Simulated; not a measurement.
Run report: LaAgSb2, single-point calculation

The run: single-point calculation of LaAgSb2 (P4/nmm, 8 atoms in the cell). Method and program: DFT PBE, scalar-relativistic, plane waves, PAW, no spin polarisation.

The structure was built on a prototype by a generator; it need not be a known phase. Figures and captions count atoms from 1; the log counts them from 0 in places.

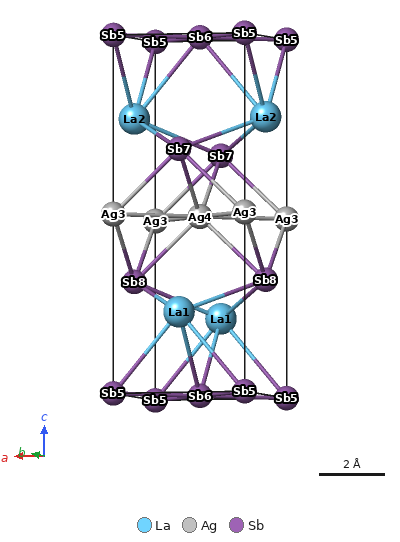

Figure 1. The structure as given in the input (ball-and-stick view of the cell of the calculation, seen at an oblique angle; atoms are numbered from 1 in the order of the input). An atom can appear more than once, as a periodic image. Near neighbours in the periodic cell (some may lie outside the picture): La has 8 Sb at 3.22 to 3.31 Å; Ag has 4 Ag at 3.04 Å and 4 Sb at 2.94 Å; Sb has 4 La at 3.31 Å and 4 Sb at 3.04 Å; Sb has 4 Ag at 2.94 Å and 4 La at 3.22 Å.

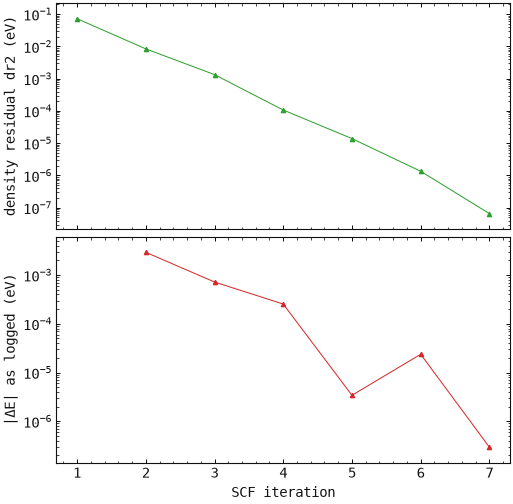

Figure 2. Convergence of the self-consistent field: density residual dr2 and size of the energy change against the SCF iteration. The residual falls at every step.

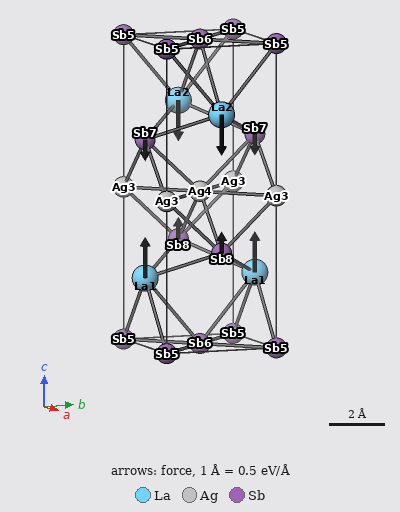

Figure 3. Forces on the atoms as black arrows (ball-and-stick view of the cell of the calculation, seen slightly off an axis; atoms are numbered from 1 in the order of the input). The largest act on La1, La2 (0.76 eV/Å); Sb7, Sb8 (0.40 eV/Å). The geometry is not a stationary point of this energy.

These pictures come from the run below.

**Input**
```yaml
crystal:
  lattice:
    - [4.29906174, 0.0, 0.0]
    - [0.0, 4.29906174, 0.0]
    - [0.0, 0.0, 11.20077845]
  atoms:
    - { symbol: La, position: [0.5, 0.0, 0.2246] }
    - { symbol: La, position: [0.0, 0.5, 0.7754] }
    - { symbol: Ag, position: [0.0, 0.0, 0.5] }
    - { symbol: Ag, position: [0.5, 0.5, 0.5] }
    - { symbol: Sb, position: [0.0, 0.0, 0.0] }
    - { symbol: Sb, position: [0.5, 0.5, 0.0] }
    - { symbol: Sb, position: [0.5, 0.0, 0.6793] }
    - { symbol: Sb, position: [0.0, 0.5, 0.3207] }
basis:
  ecutwfc: 420
kpoints:
  mp_grid: { grid: [4, 4, 2] }
hamiltonian:
  xc: pbe
scf:
  occupations: { method: gaussian, width: 0.1 }
output:
  forces: true
  stress: true
  eigenvalues: true
```

Launch command:
```bash
dft run input.yaml --threads 8 --pin off --max-ram 14336MiB --backend cpu --events-out ev --progress --plain --runs-dir out
```

**What the program printed**
```
Engine: dft, aarch64-unknown-linux-gnu
Pseudopotentials: kind: paw
Pseudopotential: La, paw, valence charge 11, recommended cutoff 420 eV (normal), La.paw
Pseudopotential: Ag, paw, valence charge 19, recommended cutoff 420 eV (normal), Ag.paw
Pseudopotential: Sb, paw, valence charge 15, recommended cutoff 420 eV (normal), Sb.paw
Functional definition: PBE
  parameter kappa = 0.804
  parameter beta = 0.06672455060314922
  exchange = pbe_x(kappa = kappa, mu = beta*pi^2/3)
  correlation = pbe_c(beta = beta)
Crystal: 8 atoms, lattice volume = 207.012 Å³
Basis set: ecut = 420 eV, 4021 PW (Γ), exchange–correlation on 60×60×150 points (8 copies of the dense FFT grid, shifted against one another)
Bands: 72, of which v1, the nominal top of the filled ones, is band 60 counted from 1 (59 counted from 0)
Symmetry: 16 space group operations
Space group: P4/nmm (ITA 129), of the structure as read, at distance tolerance 5.9e-5 Å
k-points: 12 of 32
Non-local potential: La, projectors of the file, l = 0: 3, l = 1: 2, l = 2: 2, l = 3: 3
Non-local potential: Ag, projectors of the file, l = 0: 3, l = 1: 2, l = 2: 2, l = 3: 1
Non-local potential: Sb, projectors of the file, l = 0: 2, l = 1: 2, l = 2: 2, l = 3: 2
PAW form: soft (Blöchl's): semilocal exchange-correlation on the pseudo side does not see the compensation charge
PAW one-centre angular grid: La, 590 points (default); XC on 64 Gauss nodes
PAW one-centre angular grid: Ag, 590 points (default); XC on 64 Gauss nodes
PAW one-centre angular grid: Sb, 590 points (default); XC on 64 Gauss nodes
Initial density: superposition of atomic densities (neutral atoms: chi_scale 0, normalization atom), corrected by the library's trained network
Initial wavefunctions: pseudopotential atomic-orbital guess
Functional: x = pbe(κ = 0.804, μ = 0.2195149727645171), c = pbe(β = 0.06672455060314922)
SCF iter   1: F=—  HF=-53625.025129 eV  |F-HF|=—  |Δ(HF+E_count)|=         —  Δρ=3.55e-3  dr2=7.26e-2  ethr=1.77e-3  ⟨swp⟩=6.8  Hψ=3112  notcnv=0
preconditioner: auto → Resta (q_TF=auto, 2.491 Å⁻¹)  ε∞=6.4  [insulator: Δε(μ)=0.242 eV  Ē_g=8.581 eV  σ=0.100 eV  W_gap=0.91  n_scr=56 (ndim 8)  ℏωp=20.0 eV  f_vac=0.000  D(μ)=0.69/eV (n_scr^D=2)  ε∞_Penn≈6.4]
SCF iter   2: F=—  HF=-53625.022200 eV  |F-HF|=—  |Δ(HF+E_count)|=   2.93e-3  Δρ=2.00e-3  dr2=8.43e-3  ethr=6.05e-5  ⟨swp⟩=2.1  Hψ=1765  notcnv=0  defer=65
SCF iter   3: F=—  HF=-53625.022920 eV  |F-HF|=—  |Δ(HF+E_count)|=   7.20e-4  Δρ=8.16e-4  dr2=1.34e-3  ethr=7.03e-6  ⟨swp⟩=2.0  Hψ=1200  notcnv=0  defer=40
automatic band count: iteration 3 solves 69 bands in place of 72: the levels show a gap, and the empty bands left out lie too high to hold charge; the band table lists the bands solved (type scf.n_extra_bands for more)
SCF iter   4: F=—  HF=-53625.023175 eV  |F-HF|=—  |Δ(HF+E_count)|=   2.54e-4  Δρ=2.51e-4  dr2=1.07e-4  ethr=1.12e-6  ⟨swp⟩=2.1  Hψ=1292  notcnv=0  defer=40
SCF iter   5: F=—  HF=-53625.023171 eV  |F-HF|=—  |Δ(HF+E_count)|=   3.41e-6  Δρ=8.01e-5  dr2=1.39e-5  ethr=8.94e-8  ⟨swp⟩=2.0  Hψ=1497  notcnv=0  defer=40
SCF iter   6: F=—  HF=-53625.023148 eV  |F-HF|=—  |Δ(HF+E_count)|=   2.37e-5  Δρ=2.31e-5  dr2=1.35e-6  ethr=1.16e-8  ⟨swp⟩=2.0  Hψ=1515  notcnv=0  defer=44
SCF iter   7: F=-53625.023148 eV  HF=-53625.023148 eV  |F-HF|=1.98e-8  |Δ(HF+E_count)|=   2.93e-7  Δρ=5.55e-6  dr2=6.57e-8  ethr=8.33e-11  ⟨swp⟩=11.6  Hψ=4837  notcnv=0
SCF 1 converged in 7 iterations: F = -53625.023148 eV  dr2 = 6.57e-8
  greatest PAW one-centre occupation: 1.000 electrons in one spin orbital (limit 2), on the Ag atom at site 3 (counted from 0), in its partial waves of l = 0
SCF converged after 7 iterations
Free energy (F): -53625.023148 eV
Harris-Foulkes:  -53625.023148 eV  (|F-HF|=1.98e-8)
Internal energy: -53625.021847 eV  (E = F + TS)
E sigma→0 (E₀):  -53625.022497 eV
Entropy (-TS):   -0.001301 eV (-0.163 meV/atom)
Fermi energy:    12.394008 eV
--- Per-component energies (eV) ---
  E_band       = -1188.468722
  E_kinetic    = 2274.217286
  E_local      = -14135.588820  (includes V_loc(G=0)·N_el)
  E_nonlocal   = 1804.527141
  E_hartree    = 6480.811875
  E_xc         = -1206.059570
  E_vxc        = -1155.510830  (∫ρ·V_xc dr)
  E_paw        = -36944.091812  (= ΣΔE_a)
  E_vpaw       = -2937.739179  (= ΣTr[D̂ρ^β])
  E_aug_tail   = 0.000611  (compensation charges beyond the density's cutoff)
  E_ewald      = -11898.838558
  E_smearing   = -0.001301  (= −TS)
  E_closure    = -0.000000  (closes the sum)
  Σ components = -53625.023148   (vs F -53625.023148, Δ=0.00e0)
--- Forces (eV/Å), atoms counted from 1 ---
  atom   1  La     0.00000000     0.00000000     0.75763263
  atom   2  La     0.00000000     0.00000000    -0.75763263
  atom   3  Ag     0.00000000     0.00000000     0.00000000
  atom   4  Ag     0.00000000     0.00000000    -0.00000000
  atom   5  Sb     0.00000000     0.00000000     0.00000000
  atom   6  Sb     0.00000000     0.00000000     0.00000000
  atom   7  Sb     0.00000000     0.00000000    -0.40137661
  atom   8  Sb     0.00000000     0.00000000     0.40137661
  max |Σ_I F_I| component: 1.11e-16 eV/Å
--- Stress (GPa, compression-positive) ---
        4.148725       0.000000       0.000000
        0.000000       4.148725       0.000000
        0.000000       0.000000       1.211603
  P = ⅓ Tr σ = 3.1697 GPa (31.697 kbar)
--- Band table (eV; the first three rows and the last of 12) ---
  k-point 0: bands = ["-79.2958", "-79.2905", "-42.7948", "-42.7869", "-42.7856", "-42.7856", "-42.7432", "-42.7432", "-19.8193", "-19.8182", "-16.3650", "-16.2750", "-16.1475", "-16.1108", "-16.1108", "-16.0939", "-16.0605", "-16.0518", "-16.0518", "-15.9813", "-15.7210", "-15.7210", "-15.7135", "-15.7135", "-15.7134", "-15.7134", "-15.6802", "-15.6800", "-15.6663", "-15.6656", "-3.8413", "-3.7073", "-3.5019", "-3.5019", "-3.4937", "-3.4937", "1.2222", "3.0293", "3.3096", "6.6810", "7.1967", "7.2115", "7.3729", "7.6232", "7.6232", "8.5345", "8.5824", "8.5824", "8.9596", "9.0654", "9.3436", "9.3957", "9.3957", "9.5774", "11.3627", "11.4829", "11.6966", "11.6966", "12.8294", "12.8294", "13.0656", "14.0916", "14.1993", "14.4901", "14.6283", "14.6283", "14.7287", "14.7287", "14.8635"]
  k-point 1: bands = ["-79.2958", "-79.2905", "-42.7948", "-42.7869", "-42.7856", "-42.7856", "-42.7432", "-42.7432", "-19.8192", "-19.8183", "-16.3650", "-16.2750", "-16.1475", "-16.1108", "-16.1108", "-16.0939", "-16.0605", "-16.0518", "-16.0518", "-15.9813", "-15.7211", "-15.7210", "-15.7135", "-15.7135", "-15.7133", "-15.7133", "-15.6802", "-15.6800", "-15.6663", "-15.6656", "-3.8332", "-3.7164", "-3.5024", "-3.5024", "-3.4932", "-3.4932", "1.2471", "2.8504", "3.4767", "6.6823", "7.1126", "7.3274", "7.3729", "7.6205", "7.6205", "8.5246", "8.5360", "8.5826", "8.5826", "9.0654", "9.4122", "9.4122", "9.5774", "10.1904", "10.8571", "11.4472", "11.6135", "11.6135", "12.8987", "12.9368", "12.9368", "14.0497", "14.1481", "14.6277", "14.6277", "14.6806", "14.6806", "14.7180", "14.8564"]
  k-point 2: bands = ["-79.2950", "-79.2913", "-42.7936", "-42.7881", "-42.7796", "-42.7794", "-42.7496", "-42.7494", "-19.8118", "-19.8111", "-16.3222", "-16.2547", "-16.1645", "-16.1070", "-16.1023", "-16.1021", "-16.0766", "-16.0605", "-16.0604", "-15.9971", "-15.7210", "-15.7210", "-15.7133", "-15.7132", "-15.7130", "-15.7129", "-15.6816", "-15.6814", "-15.6643", "-15.6638", "-3.7825", "-3.7068", "-3.6826", "-3.6667", "-3.4770", "-3.4712", "1.7111", "3.3072", "3.5933", "5.0717", "7.5261", "7.5562", "7.5592", "7.6606", "7.7730", "8.2542", "8.4203", "8.4771", "8.8595", "9.0453", "9.1566", "9.3281", "9.9528", "10.4919", "10.7344", "10.8066", "11.6481", "11.7652", "12.1164", "12.1242", "13.7487", "13.8670", "14.0370", "14.1276", "14.1689", "14.5513", "14.7581", "14.7592", "14.7810"]
  k-point 11: bands = ["-79.2932", "-79.2932", "-42.7908", "-42.7908", "-42.7897", "-42.7897", "-42.7397", "-42.7397", "-19.7929", "-19.7929", "-16.2520", "-16.2520", "-16.2041", "-16.2041", "-16.1163", "-16.1163", "-16.0461", "-16.0461", "-16.0011", "-16.0011", "-15.7189", "-15.7189", "-15.7153", "-15.7153", "-15.7142", "-15.7142", "-15.6768", "-15.6768", "-15.6581", "-15.6581", "-3.7630", "-3.7630", "-3.7439", "-3.7439", "-3.6222", "-3.6222", "3.6330", "3.6330", "3.8074", "3.8074", "7.4251", "7.4251", "7.4588", "7.4588", "7.9403", "7.9403", "7.9746", "7.9746", "8.4411", "8.4411", "8.7447", "8.7447", "10.3027", "10.3027", "10.5545", "10.5545", "10.7709", "10.7709", "11.0338", "11.0338", "14.0616", "14.0616", "14.5686", "14.5686", "14.6726", "14.6726", "14.9185", "14.9185", "14.9223"]
```

**Summary**

| quantity | value |
| --- | --- |
| outcome | converged |
| space group (tolerance 0.01 Å) | P4/nmm (129) |
| electrons treated | 120 |
| free energy | −53625.0231 eV |
| Fermi energy | 12.394 eV |
| gap on the k-point mesh | none (metallic) |
| pressure | 3.17 GPa |
| largest force (length of the vector) | 0.758 eV/Å |
| hardware | 8 threads of Arm Neoverse V1, 24 GiB of memory available, shared host |
| wall time | 1.8 s (CPU time 13 s) |
| peak memory | 1 GiB |
